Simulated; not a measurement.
## LaGa₂: phonon calculation (part 1 of 2)

LaGa₂ (3 atoms in the cell), computed with DFT PBEsol, scalar-relativistic, plane waves, PAW.

The run did not end well. It belongs to a series of runs on one base structure; here: electron-phonon coupling, resistivity and closed forms of Tc. Figures and captions count atoms from 1; the log counts them from 0 in places.

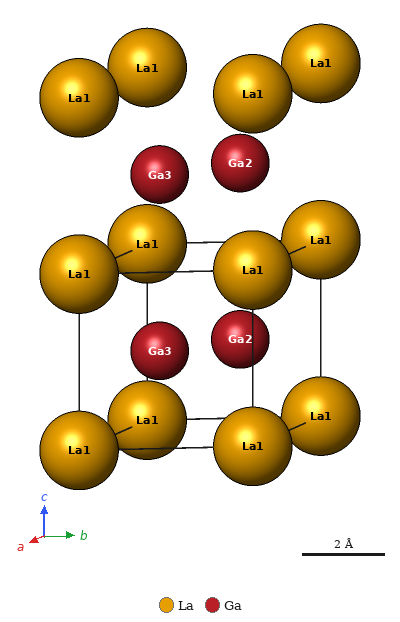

*The structure (spheres-only view of the cell of the calculation, repeated 1 × 1 × 2, seen slightly off an axis; atoms are numbered from 1 in the order of the input).*

### Input file
```yaml
crystal:
  lattice:
    - [4.272611143, 0.0, 0.0]
    - [-2.1363055715, 3.7001897903, 0.0]
    - [0.0, 0.0, 4.3810018903]
  atoms:
    - { symbol: La, position: [0.0, 0.0, 0.0] }
    - { symbol: Ga, position: [0.3333333333, 0.6666666667, 0.5] }
    - { symbol: Ga, position: [0.6666666667, 0.3333333333, 0.5] }
basis:
  ecutwfc: 420
  ecutrho_ratio: 4
kpoints:
  mp_grid: { grid: [10, 10, 8] }
hamiltonian:
  xc: pbesol
scf:
  occupations: { method: methfessel_paxton, width: 0.2 }
output: {}
phonons:
  supercell: [2, 2, 2]
  qpath:
    path:
      - [[0.0, 0.0, 0.0], [0.5, 0.0, 0.0], [0.33333333, 0.33333333, 0.0], [0.0, 0.0, 0.0], [0.0, 0.0, 0.5], [0.5, 0.0, 0.5], [0.33333333, 0.33333333, 0.5], [0.0, 0.0, 0.5]]
      - [[0.5, 0.0, 0.5], [0.5, 0.0, 0.0]]
      - [[0.33333333, 0.33333333, 0.5], [0.33333333, 0.33333333, 0.0]]
    npoints: 6
  electrical_resistivity: { mesh: [20, 20, 16], temperatures: [50, 100, 200, 300, 500] }
  superconductivity: { mesh: [20, 20, 16], eliashberg_equations: false }
```

Machine: 8 threads of Intel Xeon @ 2.90GHz (Ice Lake), 32 GiB of memory available, shared host.

Launch command:
```bash
dft run input.yaml --threads 8 --pin off --max-ram 15360MiB --backend cpu --events-out ev --progress --plain --runs-dir out
```

### The program's output
```
Engine: dft, x86_64-unknown-linux-gnu
Pseudopotentials: kind: paw
Pseudopotential: La, paw, valence charge 11, recommended cutoff 420 eV (normal), La.paw
Pseudopotential: Ga, paw, valence charge 13, recommended cutoff 420 eV (normal), Ga.paw
Functional definition: PBEsol
  exchange = pbesol_x
  correlation = pbesol_c
Crystal: 24 atoms, lattice volume = 554.091 Å³
Basis set: ecut = 420 eV, 10883 PW (Γ), exchange–correlation on 120×120×120 points (8 copies of the dense FFT grid, shifted against one another)
Bands: 184, of which v1, the nominal top of the filled ones, is band 148 counted from 1 (147 counted from 0)
Symmetry: 192 space group operations
k-points: 15 of 100
Non-local potential: La, projectors of the file, l = 0: 3, l = 1: 2, l = 2: 2, l = 3: 3
Non-local potential: Ga, projectors of the file, l = 0: 2, l = 1: 2, l = 2: 3, l = 3: 1
PAW form: soft (Blöchl's): semilocal exchange-correlation on the pseudo side does not see the compensation charge
PAW frozen core: La, regenerated for the run's functional, and the local potential with it (the file was generated under x = pbe(κ = 0.804, μ = 0.2195149727645171), c = pbe(β = 0.06672455060314922))
PAW frozen core: Ga, regenerated for the run's functional, and the local potential with it (the file was generated under x = pbe(κ = 0.804, μ = 0.2195149727645171), c = pbe(β = 0.06672455060314922))
PAW one-centre angular grid: La, 590 points (default); XC on 64 Gauss nodes
PAW one-centre angular grid: Ga, 590 points (default); XC on 64 Gauss nodes
Initial density: handed on by an earlier stage of this run
Initial wavefunctions: those handed on with the density
Functional: x = pbesol(κ = 0.804, μ = 0.12345679012345678), c = pbesol(β = 0.046)
SCF iter   1: F=—  HF=-109198.706445 eV  |F-HF|=—  |Δ(HF+E_count)|=         —  Δρ=5.26e-8  dr2=2.97e-11  ethr=1.00e-12  ⟨swp⟩=3.0  Hψ=6895  notcnv=0
preconditioner: auto → Kerker (q_TF=auto, 2.458 Å⁻¹)  [metal: Δε(μ)=0.047 eV  Ē_g=13.500 eV  σ=0.200 eV  W_gap=0.20  n_scr=144 (ndim 8)  ℏωp=26.4 eV  f_vac=0.000  D(μ)=12.43/eV (n_scr^D=70)]
SCF iter   2: F=-109198.706445 eV  HF=-109198.706445 eV  |F-HF|=2.91e-11  |Δ(HF+E_count)|=    0.00e0  S|Δr|=    0.00e0  Δρ=3.94e-8  dr2=1.66e-11  ethr=1.00e-12  ⟨swp⟩=3.0  Hψ=6779  notcnv=0
SCF 1 converged in 2 iterations: F = -109198.706445 eV  dr2 = 1.66e-11
  greatest PAW one-centre occupation: 0.994 electrons in one spin orbital (limit 2), on the Ga atom at site 23 (counted from 0), in its partial waves of l = 2
phonons: the bands overlap, so this run is a metal and interpolates without the dipole-dipole term. If the crystal is really an insulator or semiconductor, its LO-TO splitting is missing
Symmetry: 2 space group operations
k-points: 33 of 100 (time reversal used)
iter 1 solved again at ethr=1.40e-8 eV; its pass at ethr=3.10e-3 eV (dr2=4.15e-5 eV) is discarded
SCF iter   1: F=—  HF=-109198.706713 eV  |F-HF|=—  |Δ(HF+E_count)|=         —  Δρ=4.46e-5  dr2=5.49e-5  ethr=1.40e-8  ⟨swp⟩=2.4  Hψ=22198  notcnv=0  defer=34
SCF iter   2: F=—  HF=-109198.706758 eV  |F-HF|=—  |Δ(HF+E_count)|=   4.49e-5  S|Δr|=    0.00e0  Δρ=2.78e-5  dr2=2.53e-5  ethr=1.40e-8  ⟨swp⟩=1.6  Hψ=5327  notcnv=0  defer=34
SCF iter   3: F=—  HF=-109198.706755 eV  |F-HF|=—  |Δ(HF+E_count)|=   3.65e-6  S|Δr|=    0.00e0  Δρ=8.14e-6  dr2=5.62e-7  ethr=8.54e-9  ⟨swp⟩=2.0  Hψ=7767  notcnv=0  defer=34
SCF iter   4: F=—  HF=-109198.706428 eV  |F-HF|=—  |Δ(HF+E_count)|=   3.27e-4  S|Δr|=    0.00e0  Δρ=3.91e-6  dr2=1.40e-7  ethr=1.90e-10  ⟨swp⟩=2.0  Hψ=9213  notcnv=0  defer=34
SCF iter   5: F=—  HF=-109198.706428 eV  |F-HF|=—  |Δ(HF+E_count)|=   5.65e-8  S|Δr|=    0.00e0  Δρ=1.36e-6  dr2=2.90e-8  ethr=4.74e-11  ⟨swp⟩=2.0  Hψ=9074  notcnv=0  defer=34
SCF iter   6: F=—  HF=-109198.706428 eV  |F-HF|=—  |Δ(HF+E_count)|=   4.15e-9  S|Δr|=    0.00e0  Δρ=2.99e-7  dr2=2.35e-9  ethr=9.81e-12  ⟨swp⟩=3.0  Hψ=10622  notcnv=0  defer=34
SCF iter   7: F=—  HF=-109198.706428 eV  |F-HF|=—  |Δ(HF+E_count)|=  2.76e-10  S|Δr|=    0.00e0  Δρ=1.54e-7  dr2=2.63e-10  ethr=1.00e-12  ⟨swp⟩=2.0  Hψ=5918  notcnv=0  defer=34
SCF iter   8: F=—  HF=-109198.706428 eV  |F-HF|=—  |Δ(HF+E_count)|=  2.91e-11  S|Δr|=    0.00e0  Δρ=1.13e-7  dr2=4.33e-11  ethr=1.00e-12  ⟨swp⟩=1.1  Hψ=5257  notcnv=0  defer=34
SCF iter   9: F=—  HF=-109198.706428 eV  |F-HF|=—  |Δ(HF+E_count)|=  5.82e-11  S|Δr|=    0.00e0  Δρ=3.99e-8  dr2=9.76e-12  ethr=1.00e-12  ⟨swp⟩=1.0  Hψ=5255  notcnv=0  defer=34
SCF iter  10: F=-109198.706428 eV  HF=-109198.706428 eV  |F-HF|=1.46e-11  |Δ(HF+E_count)|=    0.00e0  S|Δr|=    0.00e0  Δρ=1.72e-8  dr2=2.23e-12  ethr=1.00e-12  ⟨swp⟩=5.6  Hψ=22588  notcnv=0
SCF 2 converged in 10 iterations: F = -109198.706428 eV  dr2 = 2.23e-12
  greatest PAW one-centre occupation: 0.994 electrons in one spin orbital (limit 2), on the Ga atom at site 22 (counted from 0), in its partial waves of l = 2
Symmetry: 1 space group operations
k-points: 51 of 100 (time reversal used)
iter 1 solved again at ethr=4.75e-9 eV; its pass at ethr=3.10e-3 eV (dr2=1.41e-5 eV) is discarded
SCF iter   1: F=—  HF=-109198.706372 eV  |F-HF|=—  |Δ(HF+E_count)|=         —  Δρ=3.98e-5  dr2=8.53e-6  ethr=4.75e-9  ⟨swp⟩=2.5  Hψ=33310  notcnv=0  defer=52
SCF iter   2: F=—  HF=-109198.706425 eV  |F-HF|=—  |Δ(HF+E_count)|=   5.28e-5  S|Δr|=    0.00e0  Δρ=2.33e-5  dr2=3.34e-6  ethr=2.88e-9  ⟨swp⟩=1.3  Hψ=8209  notcnv=0  defer=52
SCF iter   3: F=—  HF=-109198.706424 eV  |F-HF|=—  |Δ(HF+E_count)|=   7.34e-7  S|Δr|=    0.00e0  Δρ=3.15e-6  dr2=1.24e-7  ethr=1.13e-9  ⟨swp⟩=2.1  Hψ=10226  notcnv=0  defer=52
SCF iter   4: F=—  HF=-109198.706424 eV  |F-HF|=—  |Δ(HF+E_count)|=   6.46e-9  S|Δr|=    0.00e0  Δρ=2.50e-6  dr2=2.76e-8  ethr=4.20e-11  ⟨swp⟩=2.0  Hψ=14214  notcnv=0  defer=52
SCF iter   5: F=—  HF=-109198.706424 eV  |F-HF|=—  |Δ(HF+E_count)|=   2.65e-8  S|Δr|=    0.00e0  Δρ=6.47e-7  dr2=2.59e-9  ethr=9.33e-12  ⟨swp⟩=2.0  Hψ=14045  notcnv=0  defer=52
SCF iter   6: F=—  HF=-109198.706424 eV  |F-HF|=—  |Δ(HF+E_count)|=  1.46e-10  S|Δr|=    0.00e0  Δρ=2.31e-7  dr2=3.10e-10  ethr=1.00e-12  ⟨swp⟩=2.0  Hψ=13860  notcnv=0  defer=52
SCF iter   7: F=—  HF=-109198.706424 eV  |F-HF|=—  |Δ(HF+E_count)|=    0.00e0  S|Δr|=    0.00e0  Δρ=1.14e-7  dr2=3.95e-11  ethr=1.00e-12  ⟨swp⟩=1.0  Hψ=8117  notcnv=0  defer=52
SCF iter   8: F=—  HF=-109198.706424 eV  |F-HF|=—  |Δ(HF+E_count)|=    0.00e0  S|Δr|=    0.00e0  Δρ=2.60e-8  dr2=4.70e-12  ethr=1.00e-12  ⟨swp⟩=6.3  Hψ=40576  notcnv=0
SCF iter   9: F=-109198.706424 eV  HF=-109198.706424 eV  |F-HF|=2.91e-11  |Δ(HF+E_count)|=  5.82e-11  S|Δr|=    0.00e0  Δρ=1.60e-8  dr2=1.49e-12  ethr=1.00e-12  ⟨swp⟩=5.0  Hψ=35238  notcnv=0
SCF 3 converged in 9 iterations: F = -109198.706424 eV  dr2 = 1.49e-12
  greatest PAW one-centre occupation: 0.994 electrons in one spin orbital (limit 2), on the Ga atom at site 1 (counted from 0), in its partial waves of l = 2
SCF converged after 2 iterations
Stability not checked: this state was not tested for a lower state beside it, because cold or Methfessel-Paxton smearing, or corrected tetrahedra, fill the levels in a way that the test cannot read (fill_not_monotonic; see scf.lower_state_search)
Free energy (F): -109198.706445 eV
Harris-Foulkes:  -109198.706445 eV  (|F-HF|=2.91e-11)
Internal energy: -109198.731069 eV  (E = F + TS)
E sigma→0 (E₀):  -109198.712601 eV
Entropy (-TS):   0.024625 eV (1.026 meV/atom)
Fermi energy:    10.672473 eV
--- Per-component energies (eV) ---
  E_band       = -637.276633
  E_kinetic    = 3402.047116
  E_local      = -34735.841248  (includes V_loc(G=0)·N_el)
  E_nonlocal   = 7546.139374
  E_hartree    = 16152.627397
  E_xc         = -2220.279538
  E_vxc        = -2128.974460  (∫ρ·V_xc dr)
  E_paw        = -73776.626975  (= ΣΔE_a)
  E_vpaw       = -7025.900443  (= ΣTr[D̂ρ^β])
  E_aug_tail   = -0.001661  (compensation charges beyond the density's cutoff)
  E_ewald      = -25581.959255
  E_core_change = 15.163721  (= ΣΔE_core)
  E_smearing   = 0.024625  (= −TS)
  E_closure    = 0.000000  (closes the sum)
  Σ components = -109198.706445   (vs F -109198.706445, Δ=0.00e0)
--- Forces (eV/Å), atoms counted from 1 ---
  atom   1  La    -0.00000000    -0.00000000    -0.00000000
  atom   2  Ga     0.00000000    -0.00000000     0.00000000
  atom   3  Ga    -0.00000000     0.00000000    -0.00000000
  atom   4  La     0.00000000     0.00000000     0.00000000
  atom   5  Ga    -0.00000000    -0.00000000    -0.00000000
  atom   6  Ga    -0.00000000     0.00000000     0.00000000
  atom   7  La    -0.00000000     0.00000000    -0.00000000
  atom   8  Ga    -0.00000000    -0.00000000    -0.00000000
  atom   9  Ga     0.00000000     0.00000000    -0.00000000
  atom  10  La    -0.00000000     0.00000000    -0.00000000
  atom  11  Ga    -0.00000000    -0.00000000     0.00000000
  atom  12  Ga    -0.00000000     0.00000000    -0.00000000
  atom  13  La     0.00000000    -0.00000000     0.00000000
  atom  14  Ga     0.00000000    -0.00000000     0.00000000
  atom  15  Ga    -0.00000000     0.00000000     0.00000000
  atom  16  La     0.00000000    -0.00000000     0.00000000
  atom  17  Ga     0.00000000    -0.00000000     0.00000000
  atom  18  Ga    -0.00000000     0.00000000    -0.00000000
  atom  19  La     0.00000000    -0.00000000     0.00000000
  atom  20  Ga     0.00000000     0.00000000    -0.00000000
  atom  21  Ga    -0.00000000     0.00000000     0.00000000
  atom  22  La     0.00000000    -0.00000000     0.00000000
  atom  23  Ga    -0.00000000    -0.00000000    -0.00000000
  atom  24  Ga    -0.00000000     0.00000000    -0.00000000
  max |Σ_I F_I| component: 2.60e-17 eV/Å
--- Band table (eV; the first three rows and the last of 15) ---
```

Time and hardware: the PBEsol phonon run behind this lasted 2.2 min of wall time on 8 threads of Intel Xeon Platinum 8375C (Ice Lake). The machine was shared with other jobs. The program was a development build.
